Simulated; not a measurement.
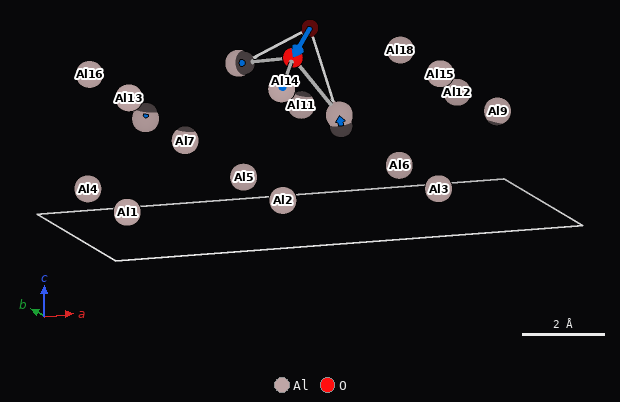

This is a constrained relaxation of a slab of composition Al18O. The starting structure is drawn faded, the final one solid; blue arrows show the displacements, at their true length.

A ball-and-stick model of the cell of the calculation, outlined in the plane, without the vacuum (origin shifted), seen slightly off an axis.

It is O on Al(110), set down by a guess. The run was meant to prepare an end point of a later path (adatom hop) calculation, from a guessed geometry; whether the relaxed structure still is that end point isn't judged here. 6 atoms are held fixed.

Computed with DFT PBE, scalar-relativistic, plane waves, PAW. Settings: plane-wave cutoff 420 eV; k-point mesh 2 × 4 × 1; occupations gaussian; smearing width 0.05 eV; no spin polarisation; atoms relaxed in a fixed cell; force threshold 0.03 eV/Å; at most 60 steps.

What did the optimiser do to the structure, and how much energy did it gain?

After 7 geometry steps the energy has fallen by 1.991 eV per cell of the calculation. The largest force component left free by the constraints goes from 2.5 to 0.029 eV/Å. The atom that moves furthest is the O atom (1.03 Å at 56° to the normal (−c side)). By element the largest moves are O 1.03 Å, Al 0.28 Å. The cell doesn't change. Near-neighbour distances that change, for instance: Al–O 2.627 → 1.832 Å, Al–O 2.522 → 1.944 Å, Al–O 1.915 → 1.833 Å. New near contacts form, among them: Al–O (2.63 → 1.83 Å).

Limits of the set-up: the periodic images lie only 5.7 Å apart, so the values are limited by the cell's size.

Cost: the PBE relaxation behind this (19 atoms in its input) took 49 s of wall time on 2 threads of AMD EPYC 7B13 (Zen 3), with a peak memory of 1.1 GiB. Command: `dft run input.yaml --threads 2 --pin off --max-ram 5120MiB --backend cpu --events-out ev --progress --plain --runs-dir out`. The host was shared with other jobs. The program was a development build.
